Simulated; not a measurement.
System: AlInAs₂ (ordered alloy on zincblende lattice), space group R3m, 4 atoms in the primitive cell, relaxed with r2SCAN; a = 4.165 Å, c = 20.425 Å (hexagonal axes). Starting point: PBE, built-in PAW set, no spin polarisation, no spin-orbit coupling, 4×4×4 k mesh, 420 eV cutoff, fixed occupations. Many-body step: G0W0 with empty bands 166, screening cutoff 80 eV and frequency treatment contour deformation.

In PBE the smallest gap over these k points is 0.54 eV, with direct gaps of 0.54 eV at Γ, 1.72 eV at Z and 2.05 eV at F.

Q: What does G0W0 give?

A: Over the k points that were corrected, the smallest gap goes from 0.54 eV in PBE (direct at Γ) to 1.21 eV in G0W0 (direct at Γ), a change of +0.67 eV (+121 %). Counted from the valence top, the lowest empty level moves by +0.67 eV at Γ, +0.57 eV at Z and +0.43 eV at F; over the 6 points that were corrected the shifts run from +0.40 to +0.67 eV: a spread of 0.27 eV on a mean of 0.53 eV, so one scissor shift doesn't describe this level. Only two empty levels a point were corrected, so a higher one could drop under them. The top filled level also moves against the valence top, by −0.10 eV at (0.25, −0.50, −0.25). The quasiparticle weight (renormalisation factor) lies between 0.73 and 0.76 for the top filled and first empty levels.

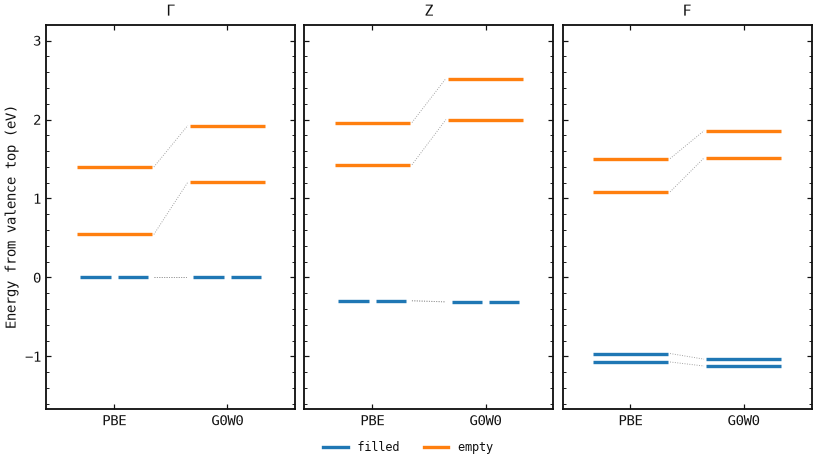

Levels at Γ, Z and F in PBE and in G0W0, each set counted from its own valence top. In reduced coordinates of the cell that was run, Z is (0.5, 0.5, 0.5) and F is (0.5, 0.5, 0).

| k point | PBE direct gap (eV) | G0W0 direct gap (eV) |
| --- | --- | --- |
| Γ | 0.54 | 1.21 |
| Z | 1.72 | 2.31 |
| F | 2.05 | 2.55 |

The k mesh is coarse (spacing up to 0.44 Å⁻¹), so the values aren't converged. The filled d shell of In makes GW gaps converge slowly, so they lie under their value at the basis limit. The GW screening of so narrow a gap isn't settled on this k mesh. Spin-orbit coupling is left out, which matters for In and As. The cell was built by a generator and needn't be a form met in nature. Bands, cutoffs and mesh are finite, so these values aren't at the basis limit.

Cost: the run behind this (4 atoms in its input) needed 2.3 min of wall time on 2 threads of Arm Neoverse V2, with a peak memory of 0.63 GiB. The command was `dft run input.yaml --threads 2 --pin off --max-ram 3686MiB --backend cpu --events-out ev --progress --plain --runs-dir out`. The host was shared, so the time is rough. The program was a development build.
